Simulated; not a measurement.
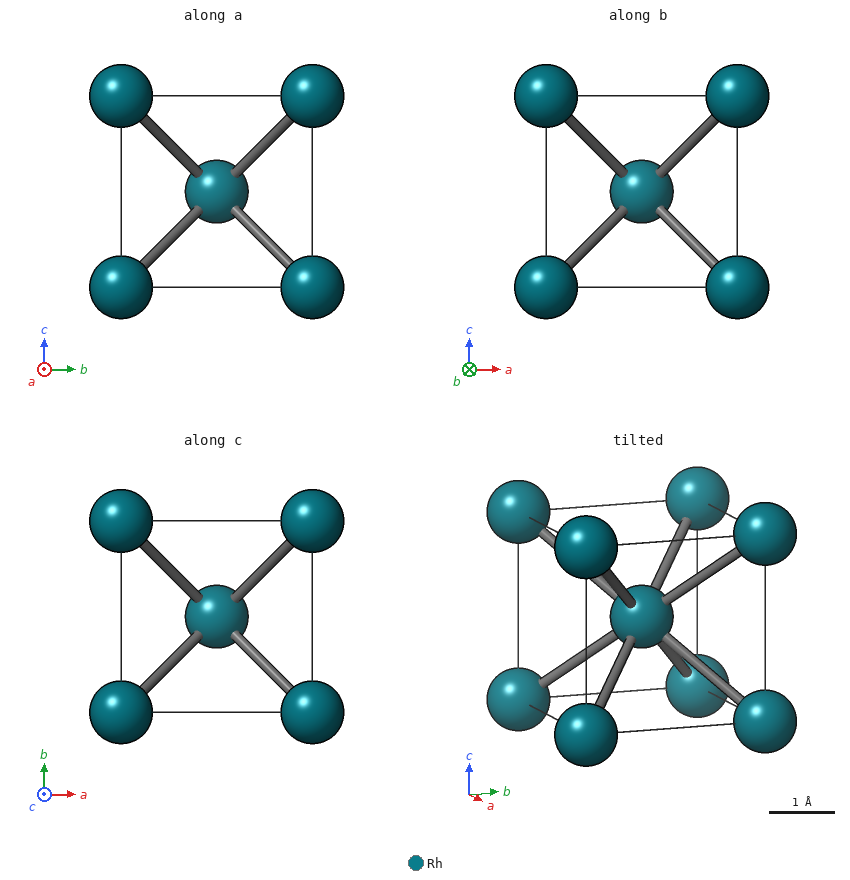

The image is a ball-and-stick drawing of a crystal, viewed along the a axis, along the b axis, along the c axis and slightly off an axis. The wireframe shows the conventional unit cell.

Lattice parameters: a = 2.9896 Å, b = 2.9896 Å, c = 2.9896 Å, α = 90.000°, β = 90.000°, γ = 90.000°.

**Give the structure in the form of a CIF with its space group and independent sites.**

```cif
data_structure
_symmetry_space_group_name_H-M 'I m -3 m'
_symmetry_Int_Tables_number 229
_cell_length_a 2.9896
_cell_length_b 2.9896
_cell_length_c 2.9896
_cell_angle_alpha 90.000
_cell_angle_beta 90.000
_cell_angle_gamma 90.000
_cell_volume 26.72
loop_
_atom_site_label
_atom_site_type_symbol
_atom_site_symmetry_multiplicity
_atom_site_Wyckoff_symbol
_atom_site_fract_x
_atom_site_fract_y
_atom_site_fract_z
_atom_site_occupancy
Rh1 Rh 2 a 0.0000 0.0000 0.0000 1
```

The model was built from a structure type filled with this element by a generator (whether the element takes this form wasn't checked). Earlier steps of the study may have refined or changed the cell and positions. It went into a calculation with the program.

At this level of theory the cell isn't at rest (compressed, at 12 GPa), so its distances can differ from those at equilibrium, the more so the softer the solid.

The PBEsol equation of state behind this took 0.54 s of wall time on 2 threads (processor not recorded). The program was a development build.
